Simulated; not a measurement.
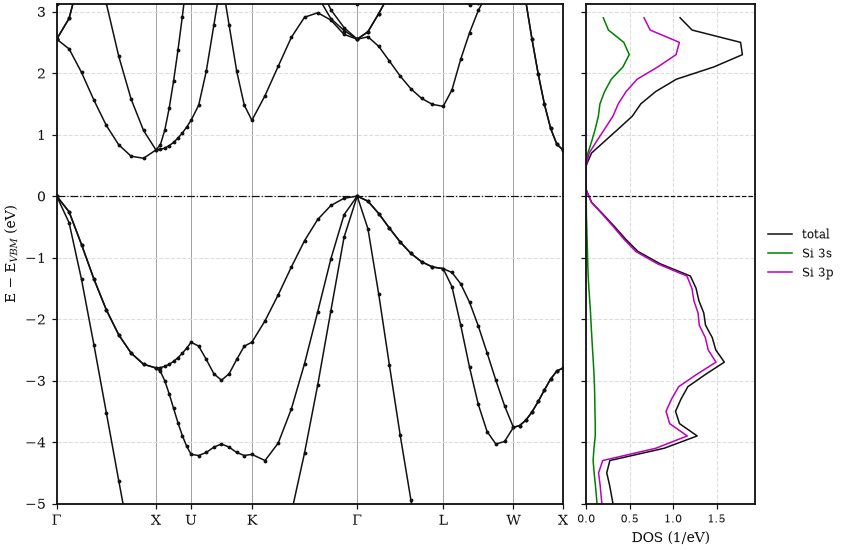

Band structure and density of states. Energies are counted from the top of the valence band. The path runs straight from each named point to the next. The partial curves are projected on Löwdin-orthogonalised atomic shells.

The material is Si, space group Fd-3m (No. 227), 2 atoms in the cell.

Method: DFT, PBE, PAW with the program's default frozen-core files, scalar-relativistic, no spin polarisation, 13×13×13 k mesh, 420 eV cutoff.

> Is there a gap? Give its size, its kind and where the band edges lie.

A semiconductor. The gap along this path is 0.62 eV and indirect, from the valence-band top at Γ to the conduction-band bottom between Γ and X; the smallest direct gap is 2.55 eV, at Γ.

> How many bands meet at the valence-band top?

Three bands meet at the valence-band top at Γ: it is triply degenerate (spin aside).

> What are the direct gaps at L, X and K?

The direct gaps are 2.64 eV at L, 3.55 eV at X and 3.61 eV at K.

Time and hardware: the run behind this (2 atoms in its input) took 22 s of wall time on one thread (processor not recorded). The program was a development build.
